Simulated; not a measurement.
# Band-structure calculation of InGaP$_{2}$ (part 2 of 2)

The same run, continued: InGaP$_{2}$ (P-4m2, 8 atoms in the cell); DFT, HSE06, plane waves, PAW, no spin polarisation; cutoff 420 eV, 4×4×2 k-mesh, fixed occupations. The structure was built on a prototype by a generator; it need not be a known phase. The geometry comes from this level: r2SCAN.

Geometry of the input (Å; fractional positions):
```
4.0052  0.0000  0.0000
0.0000  4.0052  0.0000
0.0000  0.0000  11.4248
Ga 0.5000  0.0000  0.8847
P  0.5000  0.5000  0.0000
Ga 0.0000  0.5000  0.1153
P  0.0000  0.0000  0.2295
In 0.5000  0.0000  0.3653
P  0.5000  0.5000  0.5000
In 0.0000  0.5000  0.6347
P  0.0000  0.0000  0.7705
```

### Output, continued
```
--- Forces (eV/Å), atoms counted from 1 ---
  atom   1  Ga    -0.00000000     0.00000000    -0.00072514
  atom   2  P      0.00000000     0.00000000     0.00000000
  atom   3  Ga     0.00000000     0.00000000     0.00072514
  atom   4  P     -0.00000000     0.00000000     0.06102376
  atom   5  In    -0.00000000     0.00000000     0.00146445
  atom   6  P     -0.00000000     0.00000000     0.00000000
  atom   7  In     0.00000000     0.00000000    -0.00146445
  atom   8  P     -0.00000000     0.00000000    -0.06102376
  max |Σ_I F_I| component: 2.20e-25 eV/Å
--- Stress (GPa, compression-positive) ---
        0.422164       0.000000      -0.000000
        0.000000       0.422164       0.000000
       -0.000000       0.000000      -0.221798
  P = ⅓ Tr σ = 0.2075 GPa (2.075 kbar)
--- Band table (eV; the first three rows and the last of 12) ---
  k-point 0: bands = ["-10.7051", "-10.6620", "-10.6470", "-10.6470", "-10.6197", "-10.6197", "-10.5972", "-10.5819", "-10.5481", "-10.5377", "-9.5447", "-9.4629", "-9.3597", "-9.3597", "-9.3084", "-9.3084", "-9.2499", "-9.2336", "-9.2219", "-9.2093", "-6.7161", "-5.6192", "-5.5295", "-3.8100", "-0.2254", "2.7417", "2.7479", "3.6631", "3.6631", "4.8093", "4.8093", "5.0358", "5.0358", "6.4456", "6.5712", "6.5712", "8.4096", "8.7648", "8.9134", "9.7756", "9.8911", "10.7466"]
  k-point 1: bands = ["-10.7051", "-10.6620", "-10.6470", "-10.6470", "-10.6197", "-10.6197", "-10.5972", "-10.5819", "-10.5481", "-10.5377", "-9.5441", "-9.4638", "-9.3597", "-9.3597", "-9.3085", "-9.3085", "-9.2501", "-9.2332", "-9.2219", "-9.2093", "-6.6069", "-6.1604", "-4.5950", "-4.4272", "0.7544", "0.8085", "3.7415", "3.7415", "4.3715", "4.3715", "4.8665", "4.9311", "5.7627", "5.7627", "6.1439", "6.1439", "8.7586", "8.8133", "9.6559", "9.9197", "9.9701", "10.2849"]
  k-point 2: bands = ["-10.6970", "-10.6662", "-10.6508", "-10.6432", "-10.6240", "-10.6237", "-10.5885", "-10.5780", "-10.5498", "-10.5427", "-9.5231", "-9.4416", "-9.3994", "-9.3521", "-9.3443", "-9.3153", "-9.2309", "-9.2307", "-9.2226", "-9.2204", "-6.1956", "-5.2024", "-5.1065", "-3.8378", "-0.0468", "1.2333", "1.2587", "2.7092", "3.7358", "4.0802", "4.8224", "4.8974", "5.0226", "5.3027", "5.3392", "6.3279", "9.2637", "9.6900", "9.9888", "10.2280", "11.3281", "11.6182"]
  k-point 11: bands = ["-10.7201", "-10.6846", "-10.6657", "-10.6104", "-10.6000", "-10.6000", "-10.5761", "-10.5761", "-10.5574", "-10.5574", "-9.5759", "-9.4565", "-9.4204", "-9.3220", "-9.2839", "-9.2839", "-9.2693", "-9.2693", "-9.1927", "-9.1927", "-4.0333", "-3.7826", "-3.7505", "-3.4790", "-0.6896", "-0.6896", "0.5057", "0.5057", "3.2559", "3.2559", "3.3665", "3.3784", "3.5672", "3.5672", "3.5687", "3.5691", "9.7821", "9.8739", "9.9261", "10.0455", "10.1546", "10.1546"]
```

### File v_z.tsv
```
# z_ang	v_es[eV]	v_tot[eV]
# format = dft-planar-average/11
# xc	hse06
# density_cutoff_ev	1680
# datasets	Ga=:simpson_from_first_knot:soft:fock:shift=0	P=:simpson_from_first_knot:soft:fock:shift=0	In=:simpson_from_first_knot:soft:fock:shift=0
# lattice	4.005245362	0.000000000	0.000000000
# lattice	0.000000000	4.005245362	0.000000000
# lattice	0.000000000	0.000000000	11.424822230
# sites	8
# site	31	2.002622681	0.000000000	10.107040182
# site	15	2.002622681	2.002622681	0.000000000
# site	31	0.000000000	2.002622681	1.317782048
# site	15	0.000000000	0.000000000	2.622323585
# site	49	2.002622681	0.000000000	4.173822114
# site	15	2.002622681	2.002622681	5.712411115
# site	49	0.000000000	2.002622681	7.251000117
# site	15	0.000000000	0.000000000	8.802498645
0.000000	1.396225e0	-6.424835e0
0.142810	1.608149e0	-6.179015e0
0.285621	2.214167e0	-5.489444e0
0.428431	3.018585e0	-4.619800e0
0.571241	3.783782e0	-3.848275e0
0.714051	4.371466e0	-3.307960e0
0.856862	4.677642e0	-3.077376e0
0.999672	4.755823e0	-3.065963e0
1.142482	4.768603e0	-3.099639e0
1.285293	4.770353e0	-3.120381e0
1.428103	4.769575e0	-3.117678e0
1.570913	4.760724e0	-3.098000e0
1.713723	4.719736e0	-3.086580e0
1.856534	4.513577e0	-3.218125e0
1.999344	4.026365e0	-3.636566e0
2.142154	3.337681e0	-4.300274e0
2.284964	2.576769e0	-5.092083e0
2.427775	1.919271e0	-5.814436e0
2.570585	1.602584e0	-6.167061e0
2.713395	1.718622e0	-6.019534e0
2.856206	2.269376e0	-5.372650e0
2.999016	3.177746e0	-4.343016e0
3.141826	4.189955e0	-3.253831e0
3.284636	4.802555e0	-2.640260e0
3.427447	4.684809e0	-2.865014e0
3.570257	3.992247e0	-3.760440e0
3.713067	3.127082e0	-4.858903e0
3.855878	2.383697e0	-5.810881e0
3.998688	1.887440e0	-6.449743e0
4.141498	1.682428e0	-6.717535e0
4.284308	1.762505e0	-6.618270e0
4.427119	2.132604e0	-6.147879e0
4.569929	2.775565e0	-5.328465e0
4.712739	3.608597e0	-4.271761e0
4.855549	4.417179e0	-3.238993e0
4.998360	4.814971e0	-2.680969e0
5.141170	4.511870e0	-2.933389e0
5.283980	3.640082e0	-3.843624e0
5.426791	2.693500e0	-4.885758e0
5.569601	2.043357e0	-5.630904e0
5.712411	1.815418e0	-5.893659e0
5.855221	2.043357e0	-5.630904e0
5.998032	2.693500e0	-4.885758e0
6.140842	3.640082e0	-3.843624e0
6.283652	4.511870e0	-2.933389e0
6.426463	4.814971e0	-2.680969e0
6.569273	4.417179e0	-3.238993e0
6.712083	3.608597e0	-4.271761e0
6.854893	2.775565e0	-5.328465e0
6.997704	2.132604e0	-6.147879e0
7.140514	1.762505e0	-6.618270e0
7.283324	1.682428e0	-6.717535e0
7.426134	1.887440e0	-6.449743e0
7.568945	2.383697e0	-5.810881e0
7.711755	3.127082e0	-4.858903e0
7.854565	3.992247e0	-3.760440e0
7.997376	4.684809e0	-2.865014e0
8.140186	4.802555e0	-2.640260e0
8.282996	4.189955e0	-3.253831e0
8.425806	3.177746e0	-4.343016e0
8.568617	2.269376e0	-5.372650e0
8.711427	1.718622e0	-6.019534e0
8.854237	1.602584e0	-6.167061e0
8.997048	1.919271e0	-5.814436e0
9.139858	2.576769e0	-5.092083e0
9.282668	3.337681e0	-4.300274e0
9.425478	4.026365e0	-3.636566e0
9.568289	4.513577e0	-3.218125e0
9.711099	4.719736e0	-3.086580e0
9.853909	4.760724e0	-3.098000e0
9.996719	4.769575e0	-3.117678e0
10.139530	4.770353e0	-3.120381e0
10.282340	4.768603e0	-3.099639e0
10.425150	4.755823e0	-3.065963e0
10.567961	4.677642e0	-3.077376e0
10.710771	4.371466e0	-3.307960e0
10.853581	3.783782e0	-3.848275e0
10.996391	3.018585e0	-4.619800e0
11.139202	2.214167e0	-5.489444e0
11.282012	1.608149e0	-6.179015e0
```

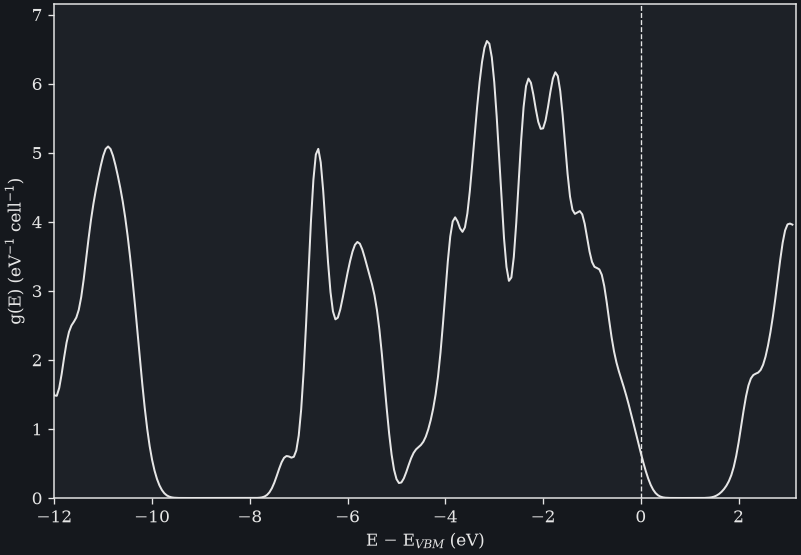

*Density of states (the curve is built from the levels of the k mesh with Gaussians 0.4 eV wide, which also blur the band edges), with energies from the valence-band top.*

There is a gap of 1.84 eV on the k-point mesh. Small ripples come from the finite k-point mesh.

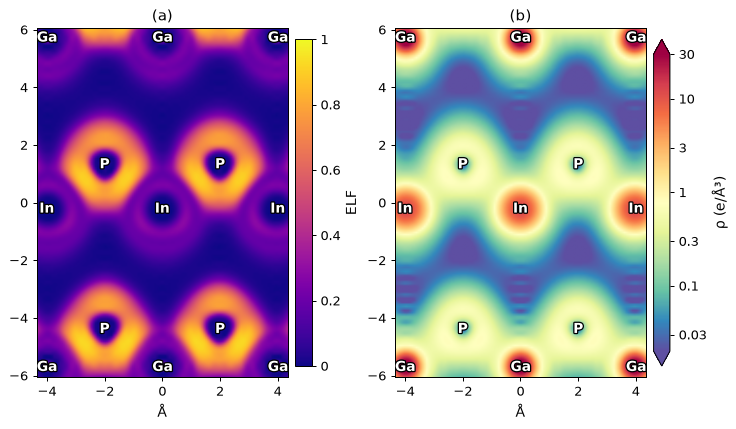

*(a) ELF; (b) valence charge density (pseudo) on the (100) plane of the conventional cell.*

Atoms in the plane: Ga, P and In. Ga–P (2.40 Å): the density is about 0.53 e/Å³ at the midpoint; the ELF is about 0.80 at the midpoint. In–P (2.53 Å): ρ is about 0.47 e/Å³ halfway; the ELF is about 0.55 at the midpoint. Away from the nuclei the density in this plane falls to 0.005 e/Å³ at its lowest. In a PAW calculation such maps are meaningful between the atoms, not at the nuclei.

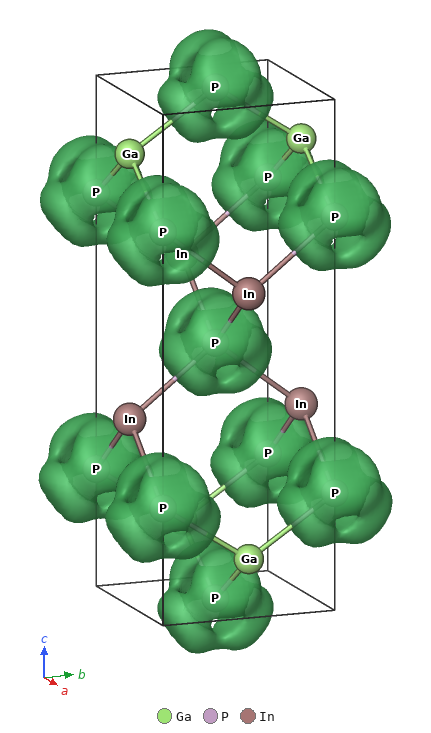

*Isosurface of the electron localisation function at 0.75 (green), seen slightly off an axis. Core shells and regions of very low density are left out. Sticks mark near contacts. The outline is the cell set on symmetry axes.*

Along the contacts the grid gives the following. Ga–P (2.39 Å): the ELF is about 0.80 at the midpoint. In–P (2.53 Å): the ELF is about 0.55 at the midpoint.

### Summary

| quantity | value |
| --- | --- |
| outcome | converged |
| space group (tolerance 0.01 Å) | P-4m2 (115) |
| electrons treated | 72 |
| free energy | −21797.8999 eV |
| Fermi energy | 6.571 eV |
| gap on the k-point mesh | 1.84 eV |
| pressure | 0.21 GPa |
| largest force (length of the vector) | 0.061 eV/Å |
| wall time | 92 s (CPU time 5.7 min) |
| peak memory | 2.8 GiB |

### Notes

Warnings of the run: the exchange loop's threshold is looser than advised for the stress; the SCF threshold is looser than advised for the printed stress.

Hardware: 4 threads of Arm Neoverse V2. The host was shared, and the program was a development build.
